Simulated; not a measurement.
# VP₂: what the fields show

Input

```
crystal:
  lattice:
    - [2.9986396778, 0.0, 0.0]
    - [-1.4993198389, 2.5968981378, 0.0]
    - [0.0, 0.0, 5.2296531641]
  atoms:
    - { symbol: V, position: [0.0, 0.0, 0.0], spin: 0.05 }
    - { symbol: P, position: [0.3333333333, 0.6666666667, 0.3169324872] }
    - { symbol: P, position: [0.6666666667, 0.3333333333, 0.6830675128] }
basis:
  ecutwfc: 420
  ecutrho_ratio: 4
kpoints:
  mp_grid: { grid: [12, 12, 6] }
hamiltonian:
  xc: pbesol
scf:
  occupations: { method: gaussian, width: 0.05 }
output:
  forces: true
  stress: true
  eigenvalues: true
  populations: true
  write_density: true
  write_potential: true
  elf: true
  volumetric_format: npy
magnetization:
  spin_polarized: true
relax:
  f_tol: 0.01
  max_steps: 40
  cell: { stress_tol: 0.1, fix: [volume] }
```

Launched as:

```sh
dft run input.yaml --threads 4 --pin off --max-ram 4096MiB --backend cpu --events-out ev --progress --plain --runs-dir out
```

Below, planes, directions and counts refer to the conventional cell (a = 3.00 Å, b = 3.00 Å, c = 5.23 Å, α = 90.00°, β = 90.00°, γ = 120.00°).

The fields are those of the relaxed geometry.

Space group P-3m1; started from the CdI2 prototype, which need not be the ambient phase; changed on purpose from its base cell (volume × 1.040); computed pressure about −5 GPa in this cell; the program warned that a starting moment wasn't kept; spin-polarised, but the moments vanished.

Method: DFT PBEsol, scalar-relativistic, plane waves, PAW.

The density is the valence pseudo-density of a PAW calculation; it isn't the true density close to the nuclei.

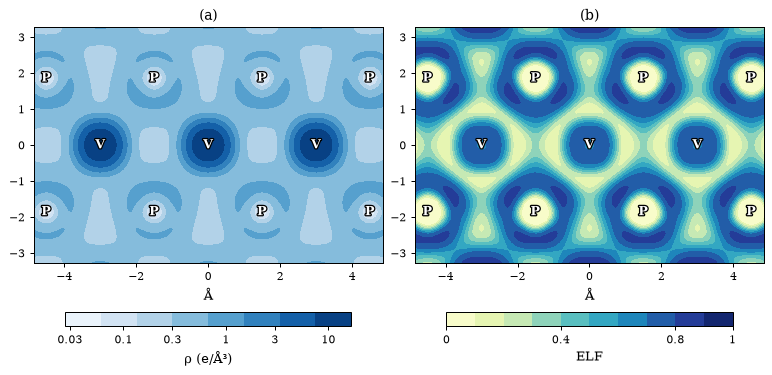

Figure 1. (a) valence electron density; (b) electron localisation function on the (101̄) plane of the conventional cell.

### Interpret the plot.

- Atoms in the plane: V and P.
- V–P (2.39 Å): the density is about 0.48 e/Å³ at the midpoint; the ELF peaks at about 0.80 in the valence shell of P, 0.8 Å from its nucleus, and is about 0.45 at the midpoint.
- Between the atoms the lowest density in this plane is 0.19 e/Å³.
- The features right at V lie inside the PAW spheres, where the map follows smoothed inner orbitals and isn't to be read closely.

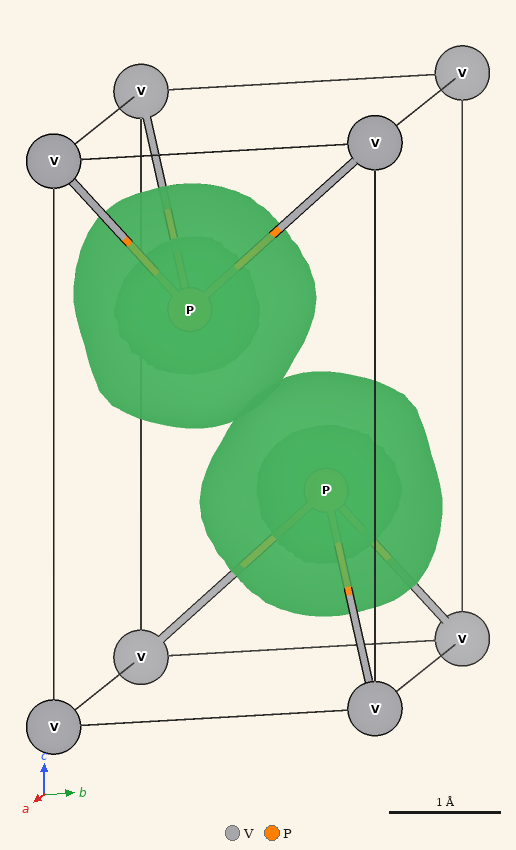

Figure 2. Isosurface of the electron localisation function at 0.65 (green), seen slightly off an axis. Core shells and regions of very low density are left out. Sticks mark near contacts.

### Identify the bonds, lone pairs and shells in this picture.

The ELF exceeds this value in two regions wrapped around P (the valence shell of each), counted in one cell of 3 atoms. Regions shared between cells count once.

### Does the calculation give a band gap?

It has no gap at the Fermi level at this level of theory.

Time and hardware: the PBEsol fixed-volume relaxation behind this (3 atoms in its input) took 20 s of wall time on 4 threads of Arm Neoverse N1. The host was shared, and the program was a development build.
